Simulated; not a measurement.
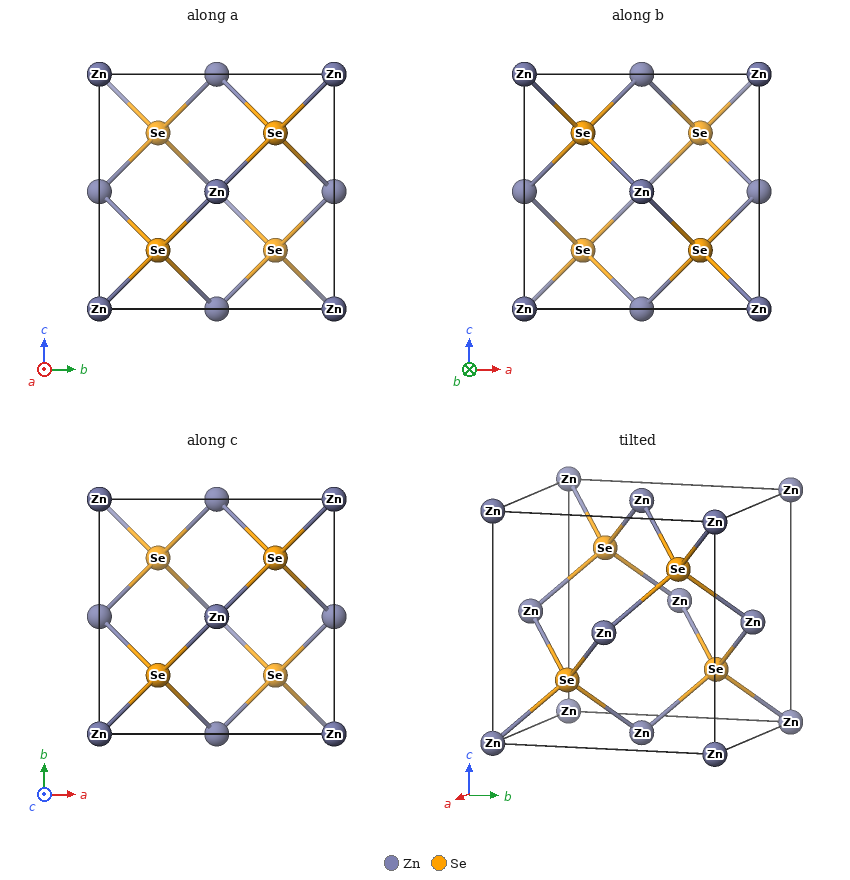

The image is a ball-and-stick drawing of a crystal, viewed along the a axis, along the b axis, along the c axis and slightly off an axis. The wireframe shows the conventional unit cell.

Lattice parameters: a = 5.6648 Å, b = 5.6648 Å, c = 5.6648 Å, α = 90.000°, β = 90.000°, γ = 90.000°.

> Record the structure as a CIF with its space group and independent sites.

```cif
data_structure
_symmetry_space_group_name_H-M 'F -4 3 m'
_symmetry_Int_Tables_number 216
_cell_length_a 5.6648
_cell_length_b 5.6648
_cell_length_c 5.6648
_cell_angle_alpha 90.000
_cell_angle_beta 90.000
_cell_angle_gamma 90.000
_cell_volume 181.79
loop_
_atom_site_label
_atom_site_type_symbol
_atom_site_symmetry_multiplicity
_atom_site_Wyckoff_symbol
_atom_site_fract_x
_atom_site_fract_y
_atom_site_fract_z
_atom_site_occupancy
Zn1 Zn 4 a 0.0000 0.0000 0.0000 1
Se1 Se 4 d 0.2500 0.2500 0.7500 1
```

The structure was taken from a structure type filled with these elements by a generator (whether the compound takes this form wasn't checked). Earlier steps of the study may have refined or changed the cell and positions. It went into a calculation with the program.

Run time: the run behind this (2 atoms in its input) took 58 s on 2 threads of Arm Neoverse V2, with a peak memory of 0.74 GiB. Launch command: `dft run input.yaml --threads 2 --pin off --max-ram 3686MiB --backend cpu --events-out ev --progress --plain --runs-dir out`. The host was shared with other jobs. The program was a development build.
